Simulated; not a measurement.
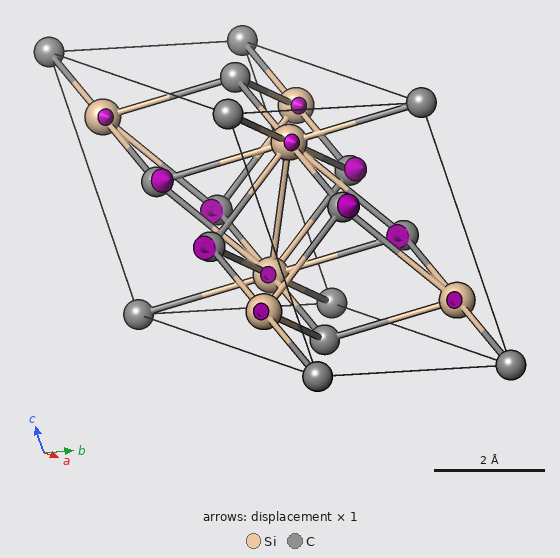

This is a relaxation of a crystal of Si2C3 (a generated structure, set up in C2/m) (coarse preliminary run). The starting structure is drawn; purple arrows show the displacements (the part carried along by the change of the cell is left out), at their true length.

Style: ball-and-stick. Shown: the conventional cell (2 times the calculation's cell), slightly off an axis. Lengths and directions refer to the drawn axes.

Theory: DFT PBE, scalar-relativistic, plane waves, PAW. Settings: plane-wave cutoff 420 eV; k-point mesh 6 × 6 × 6; occupations gaussian; smearing width 0.1 eV; no spin polarisation; cell and atoms relaxed; force threshold 0.04 eV/Å; at most 70 steps.

Q: Atoms of which element are displaced furthest, and by how much?

A: Carbon: up to 0.67 Å, against 0.33 Å for silicon.

Q: What happened in the run?

A: The largest moves relative to the cell, 0.67 Å, are those of C atoms. Largest moves by element: C 0.67 Å, Si 0.33 Å. The volume changes by −37.0 %, with a 8.507 → 5.006 Å (−41.2 %), b 3.805 → 2.890 Å (−24.0 %), c 6.015 → 6.221 Å (+3.4 %), β 135.0° → 105.6°. Some distances before and after: Si–Si 4.660 → 2.890 Å, C–C 2.690 → 1.349 Å, Si–Si 2.690 → 3.967 Å, Si–Si 3.805 → 2.890 Å. New near contacts form: C–C (2.69 → 1.35 Å). The space group (tolerance 0.01 Å) goes from C2/m (No. 12) to R-3m (No. 166). After 28 accepted moves (30 points after the start) the energy has fallen by 12.618 eV per cell of the calculation. The largest force component goes from 0.57 to 0.0043 eV/Å. The pressure goes from −23.20 to 0.04 GPa. The SCF was repeated twice at an unchanged geometry on a basis and grid sized afresh for the cell, which shifted the energy by 0.368 eV per cell of the calculation at most. Cost: 3.1 min on 1 thread of Intel(R) Xeon(R) Processor @ 2.70GHz (shared host), peak memory 0.43 GiB.
